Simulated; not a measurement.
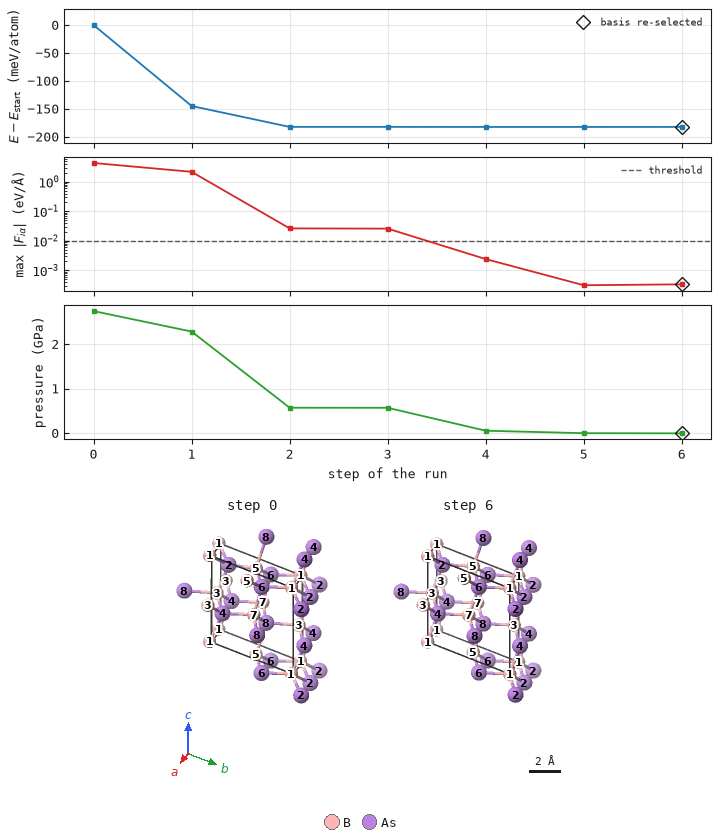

First and last geometry of a relaxation of crystalline BAs (built on the zincblende type), with the history of the run. Style: ball-and-stick. Shown: the cell of the calculation, reduced to other axes, slightly off an axis. Lengths and directions refer to the drawn axes.

Case: shaken.

Theory: DFT, PBEsol, plane waves, PAW. Settings: plane-wave cutoff 420 eV; k-point mesh 6 × 6 × 6; occupations fermi dirac; smearing width 0.05 eV; no spin polarisation; cell and atoms relaxed; force threshold 0.01 eV/Å; at most 120 steps.

**Read the history and describe the run.**

It converged. Over 5 accepted moves (6 points after the start) the energy falls by 182 meV per atom. The largest force component goes from 4.3 to 0.00034 eV/Å. Pressure: 2.74 GPa at the start and 0.00 GPa at the end. The SCF was repeated once at an unchanged geometry on a basis and grid sized afresh for the cell, which shifted the energy by less than 0.05 meV per atom at most. The atom that moves furthest relative to the cell is B5 (0.20 Å roughly along [−2 0 1]). By element the largest moves are B 0.20 Å, As 0.14 Å. The volume changes by −0.6 %, with a 3.391 → 3.374 Å (−0.5 %), b 5.828 → 5.837 Å (+0.2 %), c 5.852 → 5.837 Å (−0.2 %), β 90.5° → 90.0°, γ 90.1° → 90.0°. Some distances before and after: B5–As6 1.853 → 2.065 Å, B5–As8 2.241 → 2.064 Å, As2–B5 1.894 → 2.064 Å, B7–As8 1.918 → 2.065 Å. Bond angles that change, for instance: B1–As2–B5 121.8° → 109.5°, B1–As2–B1 100.8° → 109.6°, As2–B1–As2 100.8° → 109.6°. The space group (tolerance 0.01 Å) goes from P1 (No. 1) to F-43m (No. 216). The run took 110 s on 2 threads of Arm Neoverse V2, on a shared host, peak memory 0.64 GiB.
